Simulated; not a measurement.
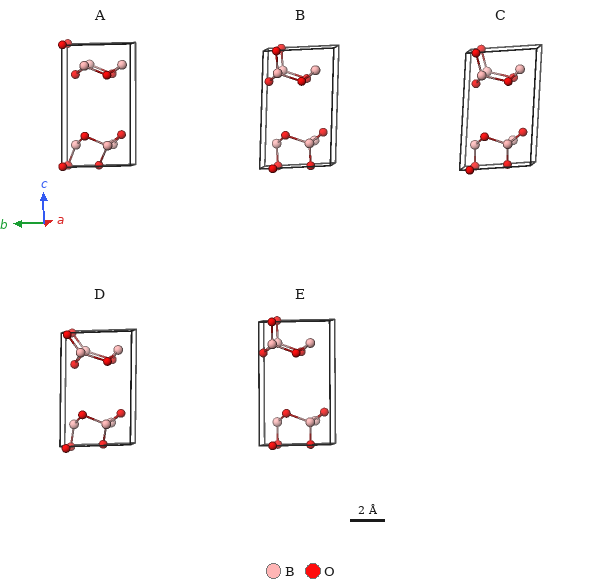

5 geometries from one relaxation of solid B$_{2}$O$_{3}$ (built on the A-type La2O3 type), in shuffled order. A ball-and-stick model of the cell of the calculation, reduced to other axes, seen from a free direction. Lengths and directions refer to the drawn axes.

Case: shaken.

The calculation used an electronic-structure code, DFT, PBEsol, plane waves, PAW. Settings: plane-wave cutoff 420 eV; k-point mesh 8 × 8 × 2; occupations fermi dirac; smearing width 0.05 eV; no spin polarisation; cell and atoms relaxed; force threshold 0.01 eV/Å; at most 120 steps.

Question: Order the frames from highest to lowest energy.

Answer: A, D, C, B, E. They are steps 0, 3, 5, 8, 28, at +652 meV per atom, +509 meV per atom, +158 meV per atom, +5.4 meV per atom relative to the last. The atom that moves furthest relative to the cell is an O atom (0.96 Å along [−1 −1 0]). By element the largest moves are O 0.96 Å, B 0.80 Å. The volume changes by +8.9 %, with a 2.416 → 2.495 Å (+3.3 %), b 4.166 → 4.322 Å (+3.7 %), c 7.375 → 7.495 Å (+1.6 %), α 91.5° → 90.9°, γ 91.0° → 90.0°. Some distances before and after: B–O 1.849 → 2.838 Å, B–O 1.898 → 2.838 Å, B–O 1.928 → 2.838 Å, B–O 1.955 → 2.838 Å. New near contacts form, among them: B–O (1.83 → 1.35 Å), B–O (1.91 → 1.35 Å). Among the angles between lasting bonds that change: O–B–O 163.4° → 111.0°, O–B–O 158.7° → 111.0°, O–B–O 83.6° → 111.0°. Within 0.06 Å the space group is P1 at the start and C2/m at the end; at a tighter tolerance it can be lower. After 22 accepted moves (28 points after the start) the energy has fallen by 652 meV per atom. The largest force component goes from 2.9 to 0.0002 eV/Å. Pressure: 7.34 GPa at the start and 0.02 GPa at the end. The SCF was repeated 6 times at an unchanged geometry on a basis and grid sized afresh for the cell, which shifted the energy by 4.3 meV per atom at most. Cost: 4.2 min on 2 threads of Arm Neoverse V1, on a shared host, peak memory 0.42 GiB.

Limits of the set-up: without a dispersion correction the spacing of layers or molecules that only dispersion holds together is unreliable.
